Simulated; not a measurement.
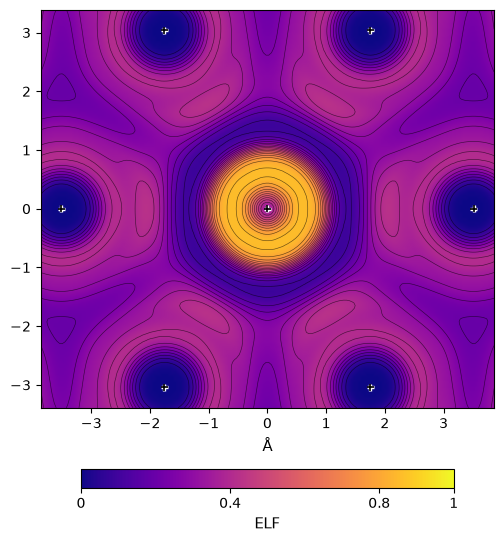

The ELF on a plane through atoms (crosses mark nuclei in the plane).

Level of theory: DFT, PAW plane waves, PBE.

Candidates:
A. Nb, a = 3.25 Å, b = 3.25 Å, c = 3.25 Å, α = 90.00°, β = 90.00°, γ = 90.00°. Space group Im-3m; built by placing these elements on a known structure type; computed pressure about 11 GPa in this cell; computed without spin polarisation.
B. YPb3, a = 4.96 Å, b = 4.96 Å, c = 4.96 Å, α = 90.00°, β = 90.00°, γ = 90.00°. Space group Pm-3m; built by placing these elements on a known structure type; computed without spin polarisation.

**Which system is this?**

Candidate B: YPb3 on the (111) plane of the conventional cell, which holds Y and Pb. Y–Pb (3.51 Å): the ELF is about 0.30 at the midpoint and 0.10 at its lowest between the atoms; no shared electron pair shows on this line. Pb–Pb (3.51 Å): the ELF is about 0.25 at the midpoint (no localised pair shows between them).

Timing: of two timed runs behind this, the shorter needed 6.9 s of wall time and the longer 15 s, on one thread (processor not recorded). The program was a development build.
